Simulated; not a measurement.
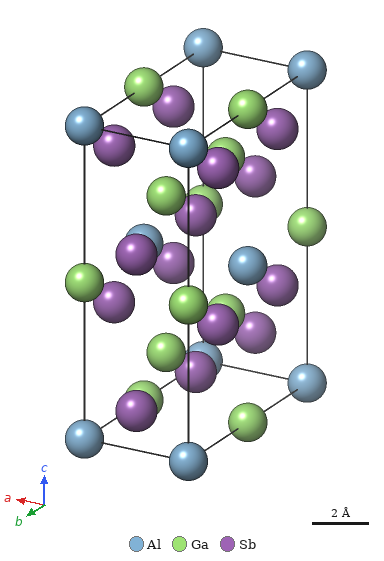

View from a general direction, drawn as a spheres-only model. Lines trace the edges of the conventional unit cell.

AlGa$_{3}$Sb$_{4}$, space group Amm2 (No. 38), a = 4.35 Å, b = 8.69 Å, c = 12.27 Å, α = 90.00°, β = 90.00°, γ = 90.00°.

Level of theory and settings: difference of finished runs, DFT, PBE, plane waves, PAW, plane waves up to 420 eV.

**Predict the gap.**

A semiconductor at this level, with a gap of 0.17 eV.

Its origin is a structure type filled with these elements by a generator (whether the compound takes this form wasn't checked). Earlier steps of the study, as a rule a relaxation of our own, may have changed the cell and positions, so they can lie some per cent off the listed ones. It was run through an electronic-structure code as a DFT input.
